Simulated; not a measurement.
```cif
data_structure
_symmetry_space_group_name_H-M 'P 1'
_symmetry_Int_Tables_number 1
_cell_length_a 3.9012
_cell_length_b 4.6751
_cell_length_c 4.7545
_cell_angle_alpha 116.242
_cell_angle_beta 99.187
_cell_angle_gamma 96.840
_cell_volume 75.00
loop_
_atom_site_label
_atom_site_type_symbol
_atom_site_fract_x
_atom_site_fract_y
_atom_site_fract_z
_atom_site_occupancy
Y1 Y 0.30217 0.39059 0.68412 1
P1 P 0.80457 0.03416 0.04725 1
O1 O 0.71477 0.11584 0.37768 1
O2 O 0.11920 0.31538 0.13763 1
O3 O 0.48206 0.97657 0.78145 1
O4 O 0.89634 0.68990 0.91458 1
```

Space group P1; a cell that goes back to a database of computed crystals (as listed there, or changed since), not necessarily the ambient phase; started from the CaPbI4-12 prototype, which need not be the ambient phase; changed on purpose from its base cell (shaken).

Method: DFT, PBEsol, plane waves, PAW.

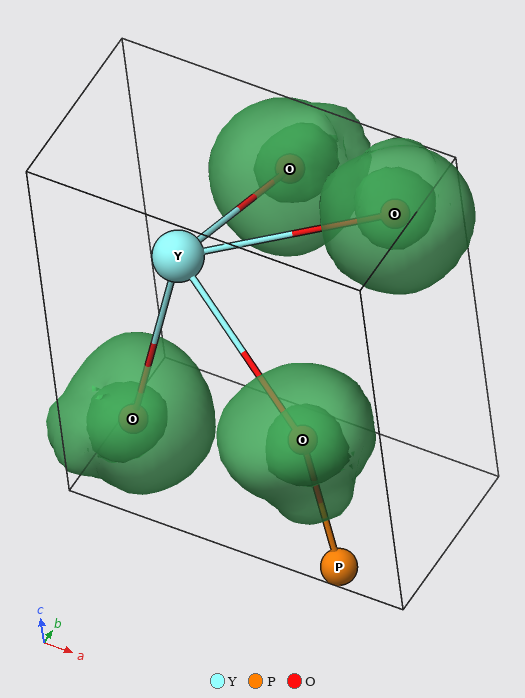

YPO₄. Isosurface of the electron localisation function at 0.75 (green), seen slightly off an axis. Only the valence region is drawn (cores and ρ < 0.01 e/Å³ removed). Sticks mark near contacts.

In a PAW calculation such maps are meaningful between the atoms, not at the nuclei.

Identify the bonds, lone pairs and shells in this picture.

Answer. The ELF exceeds this value in four regions on O in which the atom's valence shell and bonds are merged, counted in one cell of 6 atoms. Regions shared between cells count once.

Values along some short contacts:
P–O (1.54 Å): the ELF peaks at about 0.85 between the atoms (a shared but strongly polarised pair). Y–O (2.32 Å): the ELF peaks at about 0.85 in the valence shell of O, 0.6 Å from its nucleus, and drops to about 0.10 between the two atoms: a largely ionic contact.

Does the calculation make it a metal, or give it a gap?

Answer. It is gapped, with a Kohn–Sham gap of 4.6 eV at the computed k-points (the band edges may lie off the mesh, which would make the gap smaller).

Run time: the PBEsol relaxation behind this (6 atoms in its input) took 5.3 min on 2 threads of Arm Neoverse V2, with a peak memory of 0.45 GiB. Launch command: `dft run input.yaml --threads 2 --pin off --max-ram 2211MiB --backend cpu --events-out ev --progress --plain --runs-dir out`. The host was shared with other jobs. The program was a development build.
